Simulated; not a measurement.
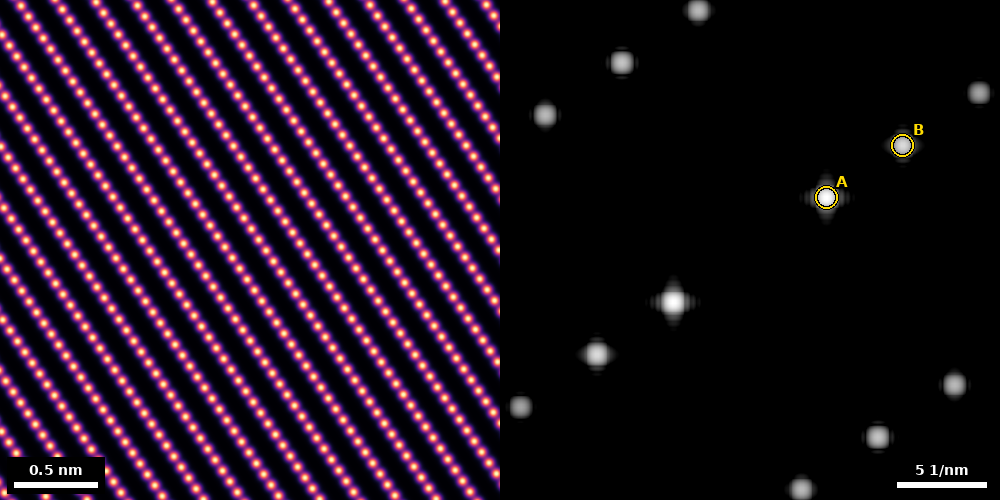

Dark-field STEM-like image of Ni (Im-3m, No. 229) along [211]. Simulation: incoherent imaging, intensity Z^1.8 per atom, probe width 0.50 Å, thin sample. The probe carries 25 % of its weight in a tail 2.5 times as wide. Atomic positions: coordinates from a relaxation with DFT, LDA (PW92), plane waves (420 eV) with PAW, scalar-relativistic; the starting structure was generated, so it need not be a known form of this composition.

The right panel is the modulus of the image's Fourier transform on a logarithmic scale.

a = 2.721 Å, b = 2.721 Å, c = 2.721 Å, α = 90.00°, β = 90.00°, γ = 90.00°

Index the marked spots and give their plane spacings (the zone axis points at the viewer; indices equivalent by symmetry, or all signs reversed, are as good).

Answer. A: (0 -1 1), d = 1.92 Å; B: (0 -2 2), d = 0.96 Å. A and B enclose 0°, and every spot obeys the zone law hu + kv + lw = 0 for [211].

Cost: the run behind this took 4.2 s on 2 threads of Arm Neoverse V2. The host was shared with other jobs. The program was a development build.
